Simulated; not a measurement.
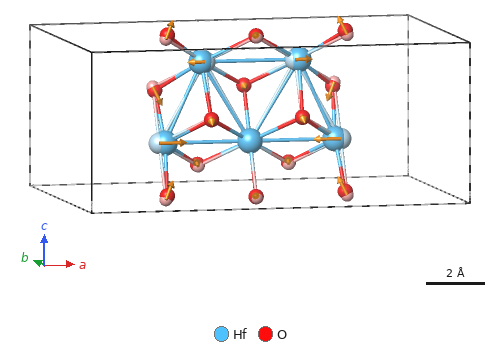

A relaxation of a wire of composition HfO$_{2}$. The starting structure is drawn faded, the final one solid; orange arrows show the displacements, 5 times their true length.

Style: ball-and-stick. Shown: the cell of the calculation, with the vacuum cut short, slightly off an axis.

Case: armchair ribbon, 5 formula units a period.

All numbers below come from DFT PBEsol, scalar-relativistic, plane waves, PAW.

Input file:
```yaml
crystal:
  lattice:
    - [15.4, 0.0, 0.0]
    - [0.0, 11.2, 0.0]
    - [0.0, 0.0, 5.5750686627]
  atoms:
    - { symbol: Hf, position: [0.7090108697, 0.5, 0.3333333333] }
    - { symbol: Hf, position: [0.5, 0.5, 0.3333333333] }
    - { symbol: Hf, position: [0.6045054348, 0.5, 0.8333333333] }
    - { symbol: Hf, position: [0.2909891303, 0.5, 0.3333333333] }
    - { symbol: Hf, position: [0.3954945652, 0.5, 0.8333333333] }
    - { symbol: O, position: [0.6045054348, 0.5861757548, 0.1666666667] }
    - { symbol: O, position: [0.7090108697, 0.5861757548, 0.6666666667] }
    - { symbol: O, position: [0.3954945652, 0.5861757548, 0.1666666667] }
    - { symbol: O, position: [0.5, 0.5861757548, 0.6666666667] }
    - { symbol: O, position: [0.2909891303, 0.5861757548, 0.6666666667] }
    - { symbol: O, position: [0.7090108697, 0.4138242452, 1.0] }
    - { symbol: O, position: [0.5, 0.4138242452, 1.0] }
    - { symbol: O, position: [0.6045054348, 0.4138242452, 0.5] }
    - { symbol: O, position: [0.2909891303, 0.4138242452, 1.0] }
    - { symbol: O, position: [0.3954945652, 0.4138242452, 0.5] }
basis:
  ecutwfc: 420
kpoints:
  mp_grid: { grid: [1, 1, 6] }
hamiltonian:
  xc: pbesol
scf:
  occupations: { method: gaussian, width: 0.05 }
output:
  forces: true
  stress: true
  eigenvalues: true
  populations: true
  write_density: true
  write_potential: true
  elf: true
  volumetric_format: npy
relax:
  adjacent_minimum: "off"
  f_tol: 0.02
  max_steps: 45
  cell: { fix: [a, b, alpha, beta, gamma], stress_tol: 0.03 }
```

Launched with:
```bash
dft run input.yaml --threads 4 --pin off --max-ram 11264MiB --backend cpu --events-out ev --progress --plain --runs-dir out
```

> What did the optimiser do to the structure, and how much energy did it gain?

The energy falls by 2.229 eV per cell of the calculation in 5 accepted moves (6 points after the start). The largest force component goes from 4.1 to 0.0089 eV/Å. At 1 point the geometry stayed and the basis and grid were re-selected for the new cell (energy shift of 1.3 meV per cell of the calculation at most each time). The largest moves, 0.20 Å, are those of Hf1 and Hf4. By element the largest moves are Hf 0.20 Å, O 0.15 Å. Along the periodic axis the drawn cell goes c 5.575 → 5.585 Å (+0.2 %). Near-neighbour distances that change, for instance: Hf3–Hf5 3.219 → 3.470 Å, Hf1–Hf2 3.219 → 3.020 Å, Hf1–Hf3 3.219 → 3.074 Å, Hf1–O13 2.094 → 1.957 Å. Among the angles between lasting bonds that change: Hf3–O12–Hf5 100.4° → 105.9°, Hf1–O13–Hf2 100.4° → 95.7°.

Cost: the PBEsol cell relaxation behind this (15 atoms in its input) took 97 s of wall time on 4 threads of Intel Xeon Platinum 8488C (Sapphire Rapids), with a peak memory of 2.3 GiB. The host was shared with other jobs. The program was a development build.
